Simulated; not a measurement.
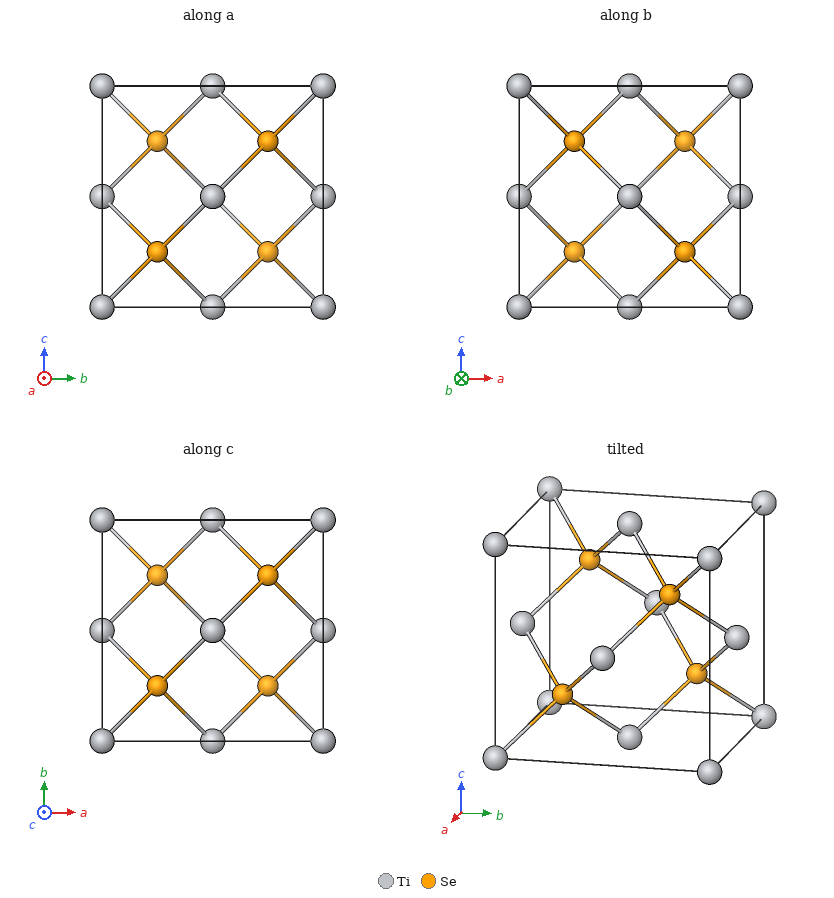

Ball-and-stick drawing of the structure, looking along the a axis, along the b axis, along the c axis and slightly off an axis. The edges of the conventional unit cell are marked.

Lattice parameters: a = 6.1652 Å, b = 6.1652 Å, c = 6.1652 Å, α = 90.000°, β = 90.000°, γ = 90.000°.

> Set out the cell and atoms as a CIF in P1 with every atom of the cell.

```cif
data_structure
_symmetry_space_group_name_H-M 'P 1'
_symmetry_Int_Tables_number 1
_cell_length_a 6.1652
_cell_length_b 6.1652
_cell_length_c 6.1652
_cell_angle_alpha 90.000
_cell_angle_beta 90.000
_cell_angle_gamma 90.000
_cell_volume 234.33
loop_
_atom_site_label
_atom_site_type_symbol
_atom_site_fract_x
_atom_site_fract_y
_atom_site_fract_z
_atom_site_occupancy
Ti1 Ti 0.0000 0.0000 0.0000 1
Se1 Se 0.2500 0.2500 0.7500 1
Ti2 Ti 0.0000 0.5000 0.5000 1
Se2 Se 0.2500 0.7500 0.2500 1
Ti3 Ti 0.5000 0.0000 0.5000 1
Se3 Se 0.7500 0.2500 0.2500 1
Ti4 Ti 0.5000 0.5000 0.0000 1
Se4 Se 0.7500 0.7500 0.7500 1
```

Provenance: a structure type filled with these elements by a generator (whether the compound takes this form wasn't checked). Earlier steps of the study, as a rule a relaxation of our own, may have changed the cell and positions, so they can lie some per cent off the listed ones. A calculation with the program used it as input.

At this level of theory the run's own cell isn't at rest (stretched, at -6 GPa), so its distances can differ from those at equilibrium, the more so the softer the solid.

Cost: a run of the PBE single point behind this (2 atoms in its input) took 7.3 s (wall time) on 2 threads of Arm Neoverse V2, with a peak memory of 0.43 GiB. The command was `dft run input.yaml --threads 2 --pin off --max-ram 2662MiB --backend cpu --events-out ev --progress --plain --runs-dir out`. The host was shared, so the time is rough. The program was a development build.
